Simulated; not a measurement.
Consider W3N4.

```yaml
crystal:
  lattice:
    - [-0.00387, 4.13330, 0.00476]
    - [4.14367, -0.00387, 0.00769]
    - [-0.00769, -0.00476, -4.14728]
  atoms:
    - { symbol: N, position: [0.49439, 0.50363, 0.48768] }
    - { symbol: N, position: [0.00099, 0.50334, 0.00724] }
    - { symbol: N, position: [0.51024, 0.00683, 0.98985] }
    - { symbol: N, position: [0.99714, 0.99967, 0.49527] }
    - { symbol: W, position: [0.49164, 0.51346, 0.98971] }
    - { symbol: W, position: [0.50975, 0.01773, 0.49657] }
    - { symbol: W, position: [0.00340, 0.51213, 0.49499] }
```

Space group P1; a generated structure, not necessarily the stable one; not relaxed (largest force 1.8 eV/Å); computed pressure about 18 GPa in this cell.

Method: DFT, PAW plane waves, r2SCAN.

Question: What can the converged electron localisation function tell about the bonding?

Answer: W–N (2.03 Å): the ELF peaks at about 0.80 in the valence shell of N, 0.6 Å from its nucleus, and is about 0.20 at the midpoint.
W–N (2.05 Å): the ELF peaks at about 0.80 in the valence shell of N, 0.6 Å from its nucleus, and is about 0.20 at the midpoint.
W–N (2.11 Å): the ELF peaks at about 0.80 in the valence shell of N, 0.6 Å from its nucleus, and is about 0.15 at the midpoint.

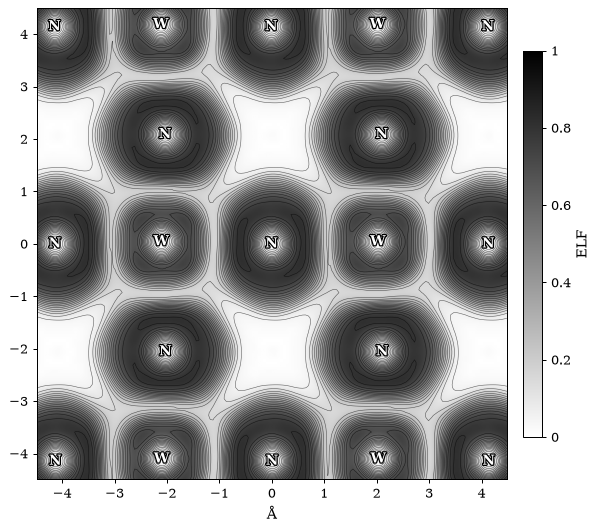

Computed electron localisation function on the (001) plane of the conventional cell. 

Timing: the run behind this (7 atoms in its input) took 12 s of wall time on 2 threads (processor not recorded). The program was a development build.
